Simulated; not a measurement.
Input

```
crystal:
  lattice:
    - [0.0, 3.2014392775, 3.0144752237]
    - [3.2014392775, 0.0, 3.0144752237]
    - [3.2014392775, 3.2014392775, 0.0]
  atoms:
    - { symbol: La, position: [0.5, 0.5, 0.5] }
    - { symbol: As, position: [0.0, 0.0, 0.0] }
basis:
  ecutwfc: 420
kpoints:
  mp_grid: { grid: [14, 14, 14] }
hamiltonian:
  xc: pbe
scf:
  occupations: { method: gaussian, width: 0.15 }
output:
  forces: true
  stress: true
  eigenvalues: true
  write_density: true
  write_potential: true
  elf: true
  volumetric_format: npy
```

Command:

```sh
dft run input.yaml --threads 2 --pin off --max-ram 5120MiB --backend cpu --events-out ev --progress --plain --runs-dir out
```

Below, planes, directions and counts refer to the conventional cell (a = 4.53 Å, b = 4.53 Å, c = 6.03 Å, α = 90.00°, β = 90.00°, γ = 90.00°).

Space group I4/mmm; a generated structure, not necessarily the stable one; built by placing these elements on a known structure type.

Level of theory: DFT PBE, scalar-relativistic, plane waves, PAW.

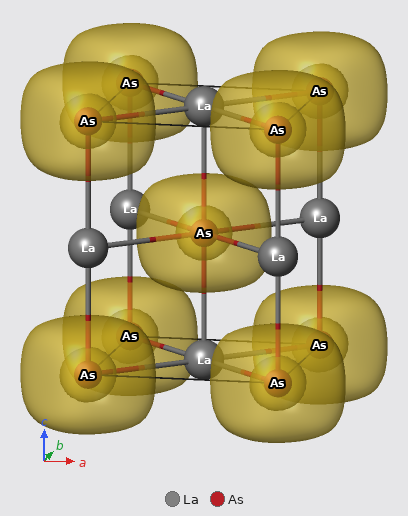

LaAs. Isosurface of the electron localisation function at 0.55 (yellow), seen slightly off an axis. Core shells and regions of very low density are left out. Sticks mark near contacts.

In a PAW calculation such maps are meaningful between the atoms, not at the nuclei.

> Describe the localisation domains.

The surface consists of two regions wrapped around As (the valence shell of each), counted in one cell of 4 atoms. Any copies at cell faces, edges or corners count once. Along the contacts the grid gives the following. La–As (3.01 Å): the ELF is about 0.30 at the midpoint. La–As (3.20 Å): the ELF is about 0.25 at the midpoint.

> Metal or insulator at this level of theory?

It has no gap at the Fermi level at this level of theory.

The PBE single point behind this (2 atoms in its input) took 9.1 s (wall time) on 2 threads of Arm Neoverse V1, with a peak memory of 0.51 GiB. The host was shared, and the program was a development build.
